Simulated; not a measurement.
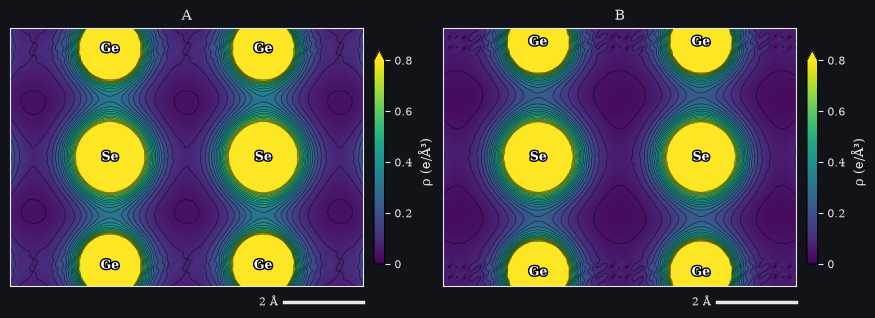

GeSe. The valence charge density (pseudo) of two cells that differ in size, on the (11̄0) plane of each (indices in the axes of the calculation cell), at one length scale and on one colour scale; one has 20.3 and the other 24.3 Å³ an atom.

Space group Fm-3m; started from the rocksalt prototype, which need not be the ambient phase.

Method: DFT, HSE06, plane waves, PAW.

The larger cell:

```
Ge Se
1.0
     0.00000    2.89522    2.89522
     2.89522    0.00000    2.89522
     2.89522    2.89522    0.00000
Ge Se
1 1
Direct
  0.00000 0.00000 0.00000
  0.50000 0.50000 0.50000
```

The smaller cell: a = 3.856 Å, b = 3.856 Å, c = 3.856 Å, α = 60.00°, β = 60.00°, γ = 60.00°.

Q: Which panel shows the smaller cell, and what does the compression change?

A: Panel A is the smaller cell, by 16 % in volume. From the larger cell to the smaller, Ge–Se goes from 2.90 to 2.73 Å, and the density at its midpoint from 0.25 to 0.32 e/Å³; the pressure goes from −4.7 to 7 GPa.

Time and hardware: of two timed runs behind this (HSE06 single point; inputs of 2 atoms), the shorter took 26 s of wall time and the longer 33 s, on one NVIDIA H100 GPU, with 2 threads of AMD EPYC 7R13 (Zen 3). The hosts were shared with other jobs. The program was a development build.
